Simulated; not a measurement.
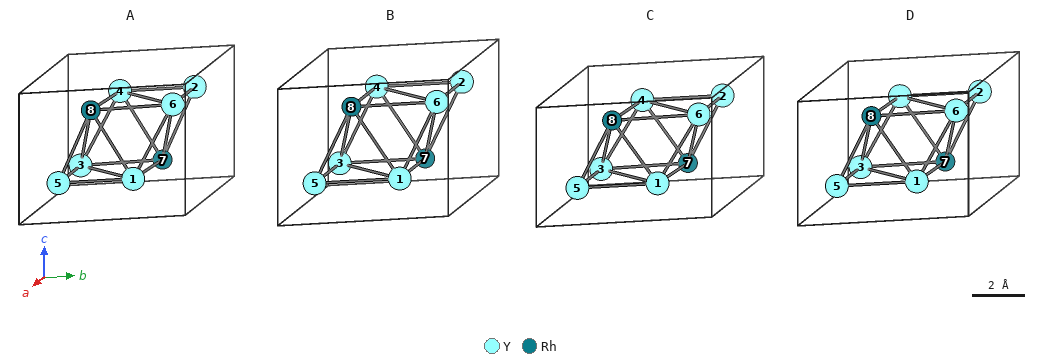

4 geometries from one relaxation of solid Y₃Rh (built on the Ni3Sn (D0_19)_194 type) (coarse preliminary run), in shuffled order. The picture is a ball-and-stick view of the cell of the calculation, seen slightly off an axis.

Case: Ni3Sn (D0_19) type (P6_3/mmc, No. 194).

Computed with DFT PBE, scalar-relativistic, plane waves, PAW. Set-up: plane-wave cutoff 420 eV; k-point mesh 3 × 3 × 4; occupations gaussian; smearing width 0.1 eV; no spin polarisation; cell and atoms relaxed; force threshold 0.04 eV/Å; at most 70 steps.

Q: Put them in the order of the run, from the start to the converged end.

A: B, A, D, C. They are steps 0, 1, 3, 6, at +0.901 eV per cell of the calculation, +0.553 eV per cell of the calculation, +55.1 meV per cell of the calculation relative to the last. The energy falls by 0.901 eV per cell of the calculation in 5 accepted moves (6 points after the start). Largest force component: 1.1 eV/Å at the start, 0.034 eV/Å at the end. Pressure: −4.11 GPa at the start and −0.17 GPa at the end. The SCF was repeated once at an unchanged geometry on a basis and grid sized afresh for the cell, which shifted the energy by 1.5 meV per cell of the calculation at most. The largest moves relative to the cell, 0.17 Å, are those of Y1, Y2, Y3, Y4, Y5 and Y6. Y1 goes along [−1 −2 0]. Rh stays in place. The drawn cell changes as follows: a = b 6.816 → 7.011 Å (+2.9 %), c 5.471 → 4.775 Å (−12.7 %); the volume changes by −7.7 %. Some distances before and after: Y1–Y3 3.415 → 3.810 Å, Y1–Rh8 3.367 → 3.019 Å, Y1–Y3 (another image) 3.401 → 3.200 Å, Y1–Y2 3.372 → 3.246 Å. The space group stays P6_3/mmc (No. 194). Cost: 40 s on 1 thread of Intel(R) Xeon(R) Platinum 8375C CPU @ 2.90GHz (Ice Lake), with other jobs on the host, peak memory 0.56 GiB.
